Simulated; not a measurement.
# Transmission past a defect: Ir wire along [110], 3 atoms a period, Fe placed on top of one Ir, part 2 of 5

Aim: how much does this defect scatter, and at which energies?

DFT PBE, plane waves, PAW; relaxation of a wire's period (the session's first sound run).

So far. Step 2 (The relaxed wire): The cell's length comes to 2.485 Å with no moment.

**3. The wire at its relaxed period**

This step: DFT PBE, plane waves, PAW; channels and complex bands of a perfect wire.

At the relaxed period the Bloch states of the perfect wire are found at each energy: those that move forward count the open channels, and those that decay describe how a disturbance dies away inside the wire itself. An energy step of 0.035 eV is under the 0.039 eV that the program asks for its thermal average at 300 K.

Input file input.yaml:

```yaml
crystal:
  lattice:
    - [8.735, 0.0, 0.0]
    - [0.0, 9.537, 0.0]
    - [0.0, 0.0, 2.4854219058]
  atoms:
    - { symbol: Ir, position: [0.388449261, 0.369988682, 0.0] }
    - { symbol: Ir, position: [0.612340173, 0.499973956, 0.5] }
    - { symbol: Ir, position: [0.388449261, 0.629959231, 0.0] }
kpoints:
  mp_grid: { grid: [1, 1, 33] }
scf:
  occupations: { method: fermi_dirac, width: 0.05 }
hamiltonian:
  xc: pbe
output:
  transmission:
    e_range: [-1.26, 1.26]
    de: 0.035
    kmesh: [1, 1]
    reduced_basis: true
    leads: [[0, 0]]
basis:
  ecutwfc: "350 eV"
```

Launch:

```console
> dft run input.yaml --threads 4 --pin off --max-ram 16384MiB --backend cpu --events-out ev --progress --plain --runs-dir out
```

Numbers of over 12 decimals in the logs are rounded to 6 here.

The program printed:

```text
Warning: basis.ecutwfc = 350 eV is below the records' recommended 420 eV, and the density's cutoff is lower with it unless basis.ecutrho_ratio is high enough to keep the records' density cutoff: compare with a run at a higher cutoff
[...]
Crystal: 3 atoms, lattice volume = 207.050 Å³
Basis set: ecut = 350 eV, 3069 PW (Γ)
Bands: 31, of which v1, the nominal top of the filled ones, is band 26 counted from 1 (25 counted from 0)
Symmetry: 4 space group operations
[...]
k-points: 17 of 33
[...]
SCF iter   1: F=—  HF=-35798.882411 eV  |F-HF|=—  |Δ(HF+E_count)|=         —  Δρ=8.45e-3  dr2=3.21e-1  ethr=1.77e-3  ⟨swp⟩=8.1  Hψ=2451  notcnv=0
[...]
SCF iter   9: F=-35798.847683 eV  HF=-35798.847683 eV  |F-HF|=5.57e-9  |Δ(HF+E_count)|=   3.64e-8  Δρ=1.95e-6  dr2=1.43e-8  ethr=1.96e-10  ⟨swp⟩=5.3  Hψ=1326  notcnv=0
SCF 1 converged in 9 iterations: F = -35798.847683 eV  dr2 = 1.43e-8
[...]
transmission: 3 of 18 steps passed
transmission: 6 of 18 steps passed
[...]
transmission: 18 of 18 steps passed
SCF converged after 9 iterations
Free energy (F): -35798.847683 eV
[...]
Internal energy: -35798.798307 eV  (E = F + TS)
E sigma→0 (E₀):  -35798.822995 eV
Entropy (-TS):   -0.049376 eV (-16.459 meV/atom)
Fermi energy:    1.015640 eV
[...]
--- Band table (eV; the first three rows and the last of 17) ---
  k-point 0: bands = [... 22 lower, 0.6639, 0.6688, 0.8166, 0.9550, 1.2090, 2.3618, 2.6129, 2.7245, ... 1 higher]
  k-point 1: bands = [... 22 lower, 0.4713, 0.7214, 0.9275, 1.0089, 1.1873, 2.3315, 2.4725, 2.4913, ... 1 higher]
  k-point 2: bands = [... 22 lower, 0.2159, 0.7425, 0.9159, 1.2034, 1.2284, 2.0974, 2.1592, 2.3071, ... 1 higher]
  k-point 16: bands = [... 22 lower, 0.7983, 0.9707, 1.2366, 1.3022, 2.7544, 4.8549, 5.7530, 6.7839, ... 1 higher]
--- Transmission ---
  basis      : 611 plane waves across, 3 finite elements along
  points     : 1, standing for a mesh of 1 x 1
  filling    : by the input's occupations and mesh, since the crystals that have channels conduct as metals do. If one of these is a semiconductor, that mesh has misplaced its level
  energies   : 73 from -1.260000 to 1.260000 eV about the Fermi level, 0.035000 eV apart; the leads are filled to 0.000000 eV, and channels, transmission and decay are at 0.000000 eV
  crystal 0  : Ir3, at the sites [0, 0], period 2.4854 Å: whole cells are its period
    offset         : up to 0.0000 Å between an atom of the period and one for which it stands
    filled         : 15.6 meV over the level at which it is neutral
    channels       : 6.000000e0 a spin
    conductance    : 5.8329e14 S/m² at 300 K; may be off by some 0.1 % by where its bands' edges are placed, 2.3 % from the distance to neutral
```

Wall time 74 s (4 threads of Arm Neoverse V1, shared host); peak memory 0.88 GiB.

Reading the cycles: dr2 is the Hartree energy of the density residual (eV), the measure of convergence; HF is the Harris–Foulkes estimate of the energy, which meets the free energy F at convergence.

This step gave:

* energy at zero smearing: -35798.8230 eV
* channels at the energy nearest the Fermi level, one spin: 6
* conductance of the lead as this run defines it: 6.271 G₀
* band gap: 0 eV

Open channels of the lead, one spin against energy, zero at the Fermi level:

| energy (eV) | open channels of the lead, one spin |
| --- | --- |
| -1.190 | 6 |
| -1.015 | 5 |
| -0.805 | 4 |
| -0.595 | 9 |
| -0.385 | 6 |
| -0.210 | 8 |
| 0.000 | 6 |
| 0.210 | 7 |
| 0.385 | 5 |
| 0.595 | 5 |
| 0.805 | 5 |
| 1.015 | 5 |
| 1.190 | 7 |

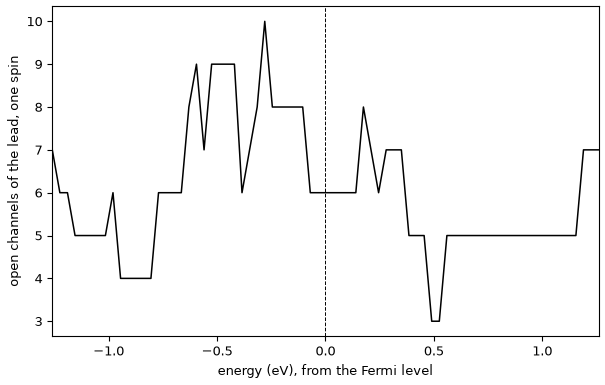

Open channels of the lead, one spin, plotted against energy.

The slowest values at each energy, most degenerate partners merged, listed up to 1.5 1/Å. Table of Im kz of the slowest decaying states by energy, zero at the Fermi level:

| energy (eV) | decay 1 (Å⁻¹) | decay 2 (Å⁻¹) | decay 3 (Å⁻¹) | decay 4 (Å⁻¹) |
| --- | --- | --- | --- | --- |
| -1.2600 | 0.164 | 0.231 | 0.257 | 0.339 |
| -1.0150 | 0.0501 | 0.0690 | 0.179 | 0.183 |
| -0.7350 | 0.0958 | 0.129 | 0.176 | 0.205 |
| -0.4900 | 0.0928 | 0.178 | 0.203 | 0.620 |
| -0.2450 | 0.0219 | 0.0353 | 0.142 | 0.363 |
| 0.0000 | 0.0796 | 0.110 | 0.204 | 0.260 |
| 0.2450 | 0.0544 | 0.0846 | 0.0855 | 0.225 |
| 0.4900 | 0.0107 | 0.118 | 0.161 | 0.226 |
| 0.7350 | 0.189 | 0.194 | 0.198 | 0.273 |
| 1.0150 | 0.134 | 0.216 | 0.315 | 0.394 |
| 1.2600 | 0.225 | 0.345 | 0.497 | 0.715 |

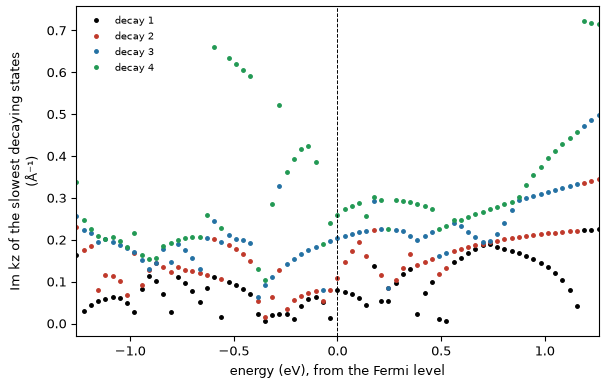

Im kz of the slowest decaying states against energy.

By hand: the program gives 5.8329 × 10^14 S/m² over the cell's cross-section of 83.31 Å² = 8.331 × 10^-19 m², so one cell conducts 4.859 × 10^-4 S. Divided by G0 = 2e²/h = 7.748 × 10^-5 S this is 6.27 G0, a resistance of 2.06 kΩ.

At the computed energy nearest the Fermi level there are 6 channels a spin, and the thermal average gives 6.27 G₀.

(Part 2 of 5 ends here.)

[Logs are printed without paths, hosts, clocks, repeated set-up lines and the standing remarks that a program may print on its own settings, such as how far it seeks lower states.]

[Hosts, paths, dates, database ids (printed as entryN), source tags and the programs' standing remarks are cut or masked in the printed files.]
